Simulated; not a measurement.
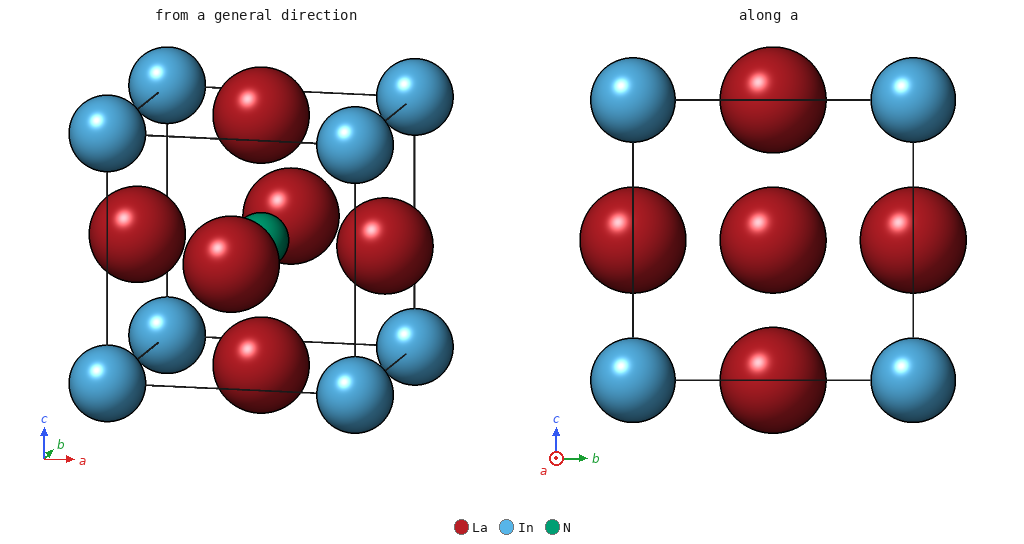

An orthographic spheres-only view of the structure, from a general direction and along the a axis. Thin lines show the conventional unit cell, with boundary atoms drawn in all their periodic places.

### What is the formula unit?

La3InN. The cell holds 3 La, 1 In, 1 N, counting shared atoms by their share.

### Which space group does it belong to?

Pm-3m (No. 221), with La on 3c, In on 1a and N on 1b.

### Which prototype does it follow?

Cubic antiperovskite.

The cell started as a structure type known for this compound. The cell was then strained or its atoms displaced on purpose. The program was used for an electronic-structure calculation on it.

Timing: the HSE06 single point behind this (5 atoms in its input) needed 42 s on 4 threads of Arm Neoverse V1, with a peak memory of 2.4 GiB. The host was shared with other jobs. The program was a development build.
